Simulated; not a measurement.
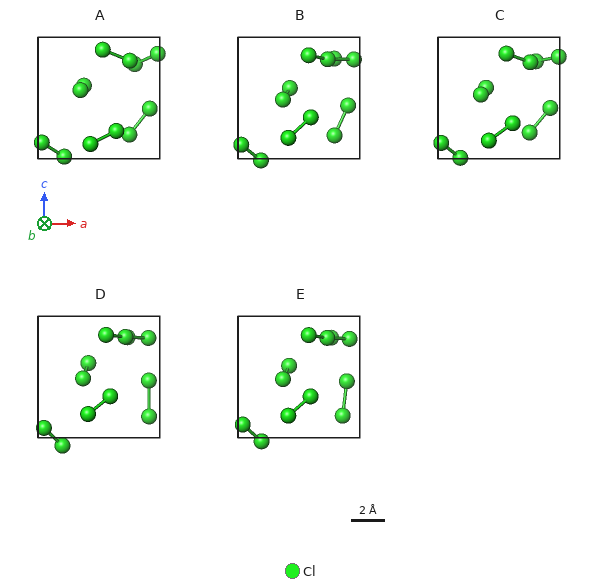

5 geometries from one relaxation of an amorphous cell of composition Cl, in shuffled order. A ball-and-stick model of the cell of the calculation, seen along the b axis.

The cell holds 6 Cl2. The run prepares the start of a later molecular dynamics calculation, from a guessed geometry.

The calculation used an electronic-structure code, DFT PBEsol, scalar-relativistic, plane waves, PAW. (plane-wave cutoff 420 eV; k-point mesh 1 × 1 × 1; occupations fermi dirac; smearing width 0.05 eV; no spin polarisation; atoms relaxed in a fixed cell; force threshold 0.3 eV/Å; at most 15 steps)

### Put them in the order of the run, from the start to the converged end.

A, C, B, E, D. They are steps 0, 3, 6, 9, 12, at +2.478 eV per cell of the calculation, +1.421 eV per cell of the calculation, +0.950 eV per cell of the calculation, +0.357 eV per cell of the calculation relative to the last. Over 12 geometry steps the energy falls by 2.478 eV per cell of the calculation. Largest force component: 1.3 eV/Å at the start, 0.099 eV/Å at the end. A Cl atom moves most: 1.28 Å roughly along [3 1 0]. The lattice vectors keep their values. Among the contacts that change: Cl–Cl 3.682 → 2.366 Å, Cl–Cl 2.789 → 3.795 Å, Cl–Cl 3.481 → 2.590 Å, Cl–Cl 2.713 → 3.411 Å. New near contacts form: Cl–Cl (2.86 → 2.22 Å), Cl–Cl (3.68 → 2.37 Å).

Limits of the set-up: the periodic images lie only 7.4 Å apart, so the values are limited by the cell's size.

Time and hardware: the PBEsol relaxation behind this (12 atoms in its input) needed 23 s of wall time on one thread of Arm Neoverse V1, with a peak memory of 0.37 GiB. Command: `dft run input.yaml --threads 1 --pin off --max-ram 3072MiB --backend cpu --events-out ev --progress --plain --runs-dir out`. The host was shared, and the program was a development build.
